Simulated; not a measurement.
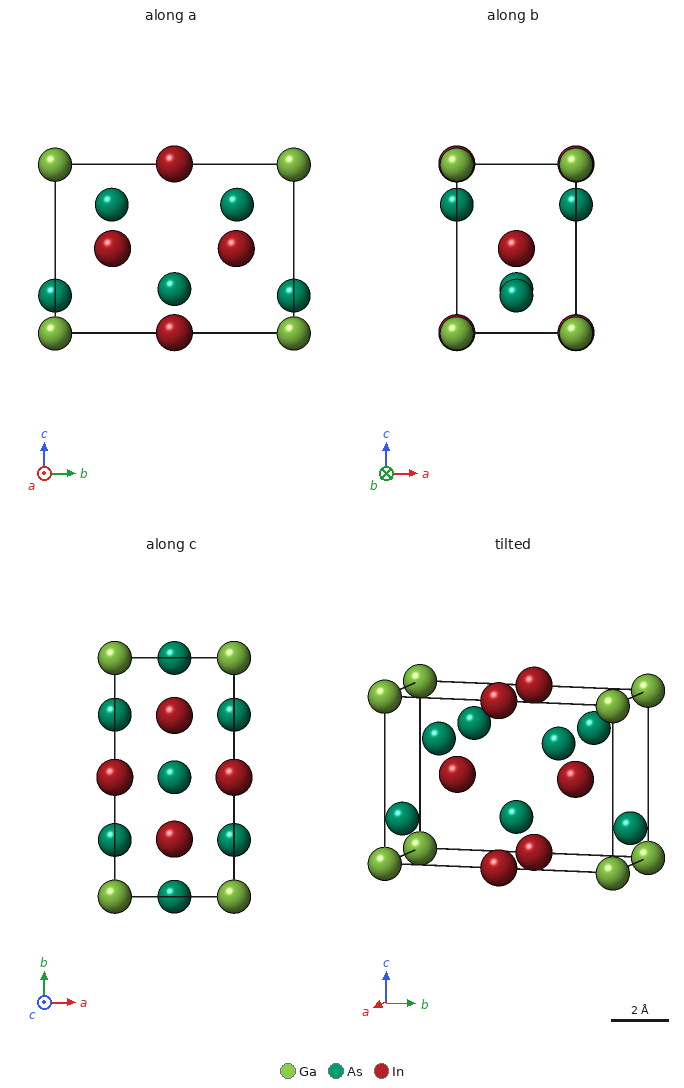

View along the a axis, along the b axis, along the c axis and slightly off an axis, drawn as a spheres-only model. The lines enclose the conventional unit cell; boundary atoms appear with their images.

Lattice parameters: a = 4.238 Å, b = 8.485 Å, c = 6.000 Å, α = 90.00°, β = 90.00°, γ = 90.00°.

Q: From the views, write a table of Wyckoff sites, with free fractional coordinates to two decimals.

A: Space group Pmm2 (No. 25).
```csv
atom,site,x,y,z
Ga,1a,0.00,0.00,0.00
As,1c,0.50,0.00,0.22
In,2h,0.50,0.24,0.50
As,2g,0.00,0.24,0.76
In,1b,0.00,0.50,0.00
As,1d,0.50,0.50,0.26
```

Its origin is a structure type filled with these elements by a generator (whether the compound takes this form wasn't checked). Earlier steps of the study may have refined or changed the cell and positions. It was run through an electronic-structure code as a DFT input.
